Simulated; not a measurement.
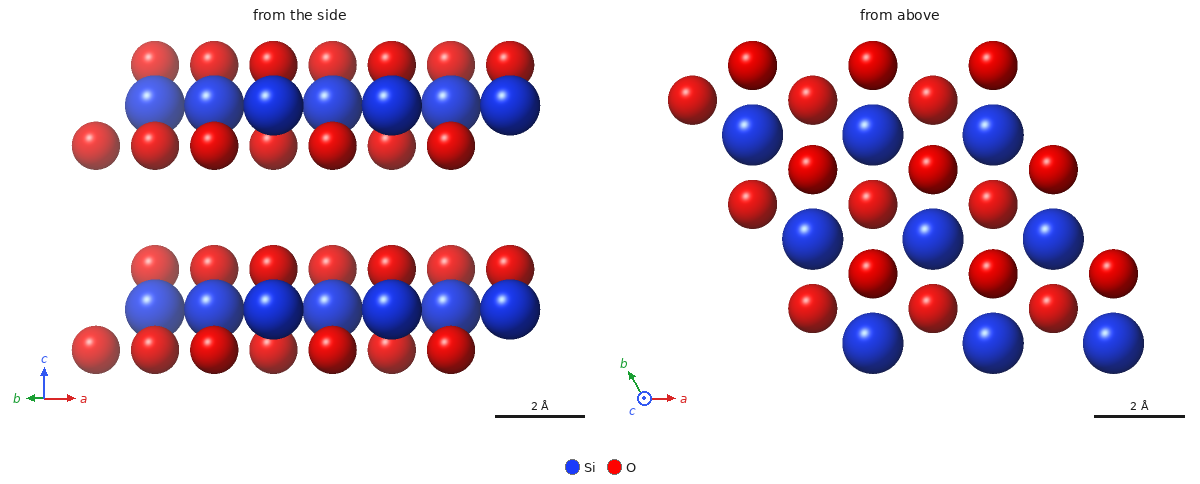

A spheres-only picture of a periodic slab, seen from the side and from above. The surface normal points up in side views; the vacuum is left out. 3×3 cells are drawn in the plane, with atoms at the edges repeated.

The cell holds 2 Si, 4 O.

Which species face the vacuum on either side?

The top face ends in O, the bottom face in O. The two faces are alike.

What is the thickness of the slab?

About 6 Å from the lowest to the highest atom.

How are the atomic planes stacked?

Six planes: O / Si / O / O / Si / O.

Its origin is a structure type filled with these elements by a generator (whether the compound takes this form wasn't checked). This is the structure after a relaxation with the program, DFT PBE+D3(BJ), scalar-relativistic, plane waves, PAW.

Timing: a run of the PBE+D3(BJ) cell relaxation behind this (6 atoms in its input) took 49 s of wall time on one thread of Intel Xeon 6975P-C (Granite Rapids), with a peak memory of 0.54 GiB. The host was shared, so the time is rough. The program was a development build.
